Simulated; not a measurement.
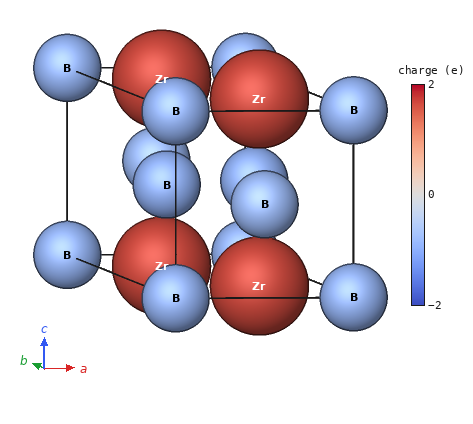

View slightly off an axis, drawn as a spheres-only model. One simulation cell is framed, with atoms on its boundary repeated. The atoms of this ZrB2 cell are coloured by their Bader charge.

Electronic-structure method: DFT, PAW plane waves, r2SCAN. Parameters: wavefunction cutoff 500 eV, a 6×6×5 sampling of the Brillouin zone, Fermi-Dirac smearing of 0.1 eV, no spin polarisation.

### What charges do the elements carry?

Most positive: Zr; most negative: B. Charges: about Zr +1.7 e; B -0.9 to -0.8 e.

The structure comes from a generated cell, made by putting these elements into a known structure type (the compound may or may not exist in this form). A relaxation with DFT, PAW plane waves, r2SCAN gave the geometry drawn.

Cost: the run behind this (6 atoms in its input) took 2.1 min of wall time on 2 threads (processor not recorded). The program was a development build.
